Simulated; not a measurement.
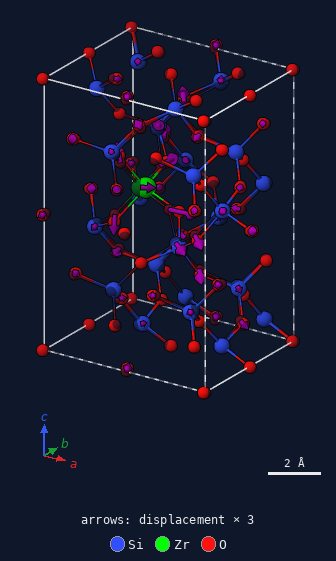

A relaxation of a defect cell of composition Si23ZrO48. The starting structure is drawn faded, the final one solid; purple arrows show the displacements, magnified 3 times.

Style: ball-and-stick. Shown: the cell of the calculation (origin shifted), slightly off an axis.

Theory: DFT, PBEsol, PAW, plane waves. Set-up: plane-wave cutoff 420 eV; k-point mesh 1 × 1 × 1; mesh shifted by (0.25, 0.25, 0.25); no spin polarisation; atoms relaxed in a fixed cell; force threshold 0.03 eV/Å; at most 80 steps.

### Which element moves most?

Oxygen: up to 0.48 Å, against 0.29 Å for silicon.

### Describe the change and its energy.

The atom that moves furthest is an O atom (0.48 Å along [3 1 0]). Largest moves by element: O 0.48 Å, Si 0.29 Å, Zr 0.22 Å. The cell doesn't change. Some distances before and after: O–Zr 1.585 → 1.940 Å, O–Zr 1.606 → 1.940 Å, O–Zr 1.630 → 1.931 Å, O–Si 1.569 → 1.629 Å. Bond angles that change, for instance: Si–O–Zr 145.2° → 133.3°, Si–O–Zr 144.9° → 134.2°, Si–O–Si 145.3° → 135.1°. Over 5 geometry steps the energy falls by 11.469 eV per cell of the calculation. Largest force component: 16 eV/Å at the start, 0.014 eV/Å at the end. The run took 7 s on 1 × NVIDIA GB300 Max-Q with 8 threads of Arm Neoverse-V2, peak memory 1.9 GiB.
